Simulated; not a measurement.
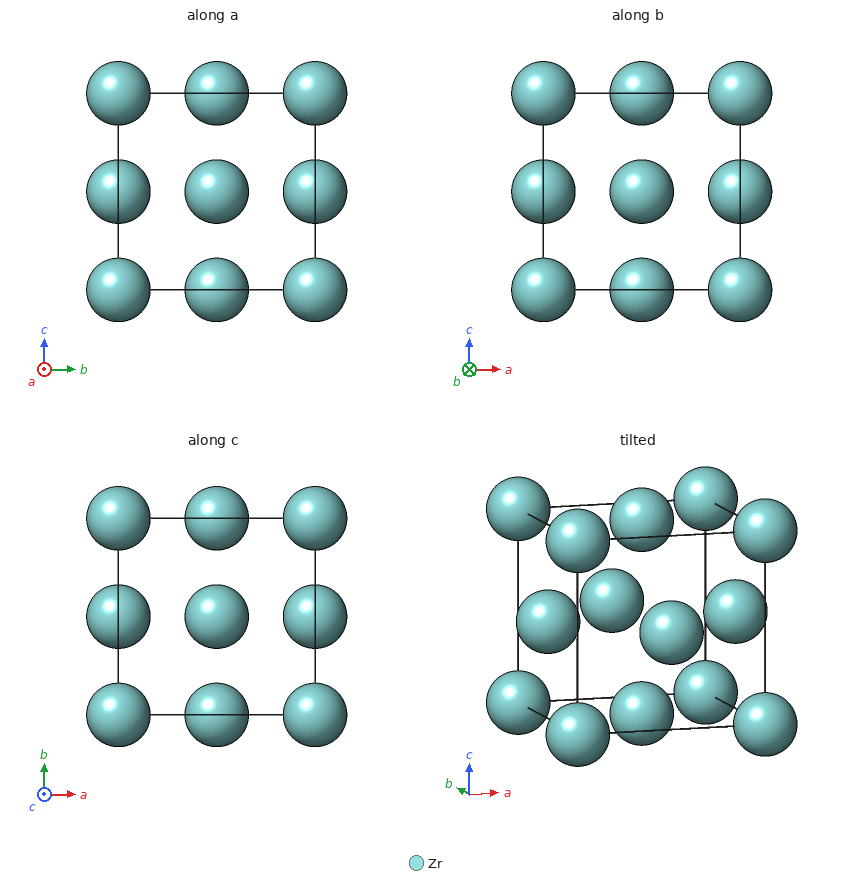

The image is a spheres-only drawing of a crystal, viewed along the a axis, along the b axis, along the c axis and slightly off an axis. The wireframe shows the conventional unit cell.

Lattice parameters: a = 4.530 Å, b = 4.530 Å, c = 4.530 Å, α = 90.00°, β = 90.00°, γ = 90.00°.

> Express the structure as a table of Wyckoff sites.

Space group Fm-3m (No. 225).
```tsv
atom	site	x	y	z
Zr	4a	0.0000	0.0000	0.0000
```

Starting structure: a structure type filled with this element by a generator (whether the element takes this form wasn't checked). The cell was then set to another volume. It was run through an electronic-structure code as a DFT input.

The PBE single point with spin-orbit coupling behind this took 6 s of wall time on 4 threads (processor not recorded). The program was a development build.
